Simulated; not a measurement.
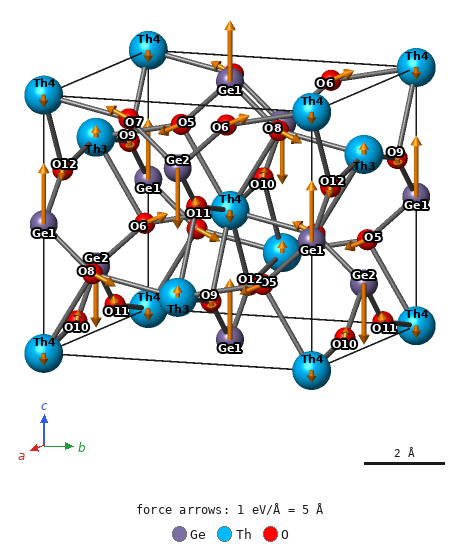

A changed version of crystalline ThGeO₄ (built on the zircon type), with the computed forces as orange arrows. Besides, the cell is strained by −1.0 % along b and none across it (volume −1.0 %). The picture is a ball-and-stick view of the conventional cell (2 times the calculation's cell), seen slightly off an axis. Lengths and directions refer to the drawn axes.

Level of theory: DFT PBE, scalar-relativistic, plane waves, PAW. Settings: plane-wave cutoff 420 eV; k-point mesh 4 × 4 × 4; occupations gaussian; smearing width 0.05 eV; no spin polarisation.

**Where do the forces point?**

The atoms keep their fractional coordinates. No relaxation follows. It costs 1.5 meV per atom. Pressure: 0.0 GPa before, 1.7 GPa after. The principal stresses (compression positive) are 3.4 GPa along b, 1.3 GPa along c, 0.3 GPa along a. The largest forces, 0.31 eV/Å, act on Ge1 and Ge2; on Ge1 it points along +c. The gap on the k-mesh stays at 3.88 eV. Near-neighbour distances before and after: O–Th 2.370 → 2.347 to 2.370 Å, Ge–O 1.780 → 1.770 to 1.780 Å, O–Th 2.500 → 2.493 to 2.500 Å. The space group (tolerance 0.01 Å) goes from I4_1/amd (No. 141) to Imma (No. 74).

Wall-clock times with 12 atoms in the input: PBE single point, 7 s; PBE fixed-volume relaxation, 22 s. They ran on 8 threads (processor not recorded). Each time covers all that its run computed. The program was a development build.
